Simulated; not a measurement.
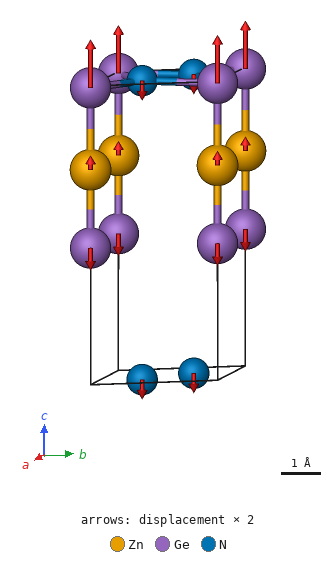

A relaxation of a crystal of ZnGe2N2 (a generated structure, set up in P6mm) (coarse preliminary run). The starting structure is drawn; red arrows show the displacements (the part carried along by the change of the cell is left out), magnified 2 times.

The picture is a ball-and-stick view of the cell of the calculation, seen slightly off an axis.

These are results of DFT PBE, scalar-relativistic, plane waves, PAW, not measurements. (plane-wave cutoff 420 eV; k-point mesh 6 × 6 × 2; occupations gaussian; smearing width 0.1 eV; no spin polarisation; cell and atoms relaxed; force threshold 0.04 eV/Å; at most 70 steps)

Which element moves most?

Answer. Germanium: up to 0.63 Å, against 0.26 Å for nitrogen.

What happened in the run?

Answer. Over 10 accepted moves (11 points after the start) the energy falls by 560 meV per atom. Largest force component: 6.2 eV/Å at the start, 0.03 eV/Å at the end. Pressure: 26.81 GPa at the start and 0.15 GPa at the end. At 1 point the geometry stayed and the basis and grid were re-selected for the new cell (energy shift of 1.3 meV per atom at most each time). The atom that moves furthest relative to the cell is a Ge atom (0.63 Å along +c). Largest moves by element: Ge 0.63 Å, N 0.26 Å, Zn 0.19 Å. The drawn cell changes as follows: a = b 3.438 → 3.564 Å (+3.7 %), c 7.745 → 7.485 Å (−3.4 %); the volume changes by +3.9 %. Near-neighbour distances that change, for instance: Ge–Ge 3.594 → 2.550 Å, Ge–Zn 2.027 → 2.442 Å, Ge–Zn 2.124 → 2.493 Å, Ge–N 1.985 → 2.234 Å. Bond angles that change, for instance: Ge–N–Ge 120.0° → 105.8°. The space group stays P6mm (No. 183).

Limits of the set-up: the k-point mesh may be coarse for a cell with partly filled bands.

Run time: the PBE cell relaxation behind this (5 atoms in its input) took 48 s on one thread of Arm Neoverse V2, with a peak memory of 0.41 GiB. Launch command: `dft run input.yaml --threads 1 --pin off --max-ram 2048MiB --backend cpu --events-out ev --progress --plain --runs-dir out`. The host was shared, so the time is rough. The program was a development build.
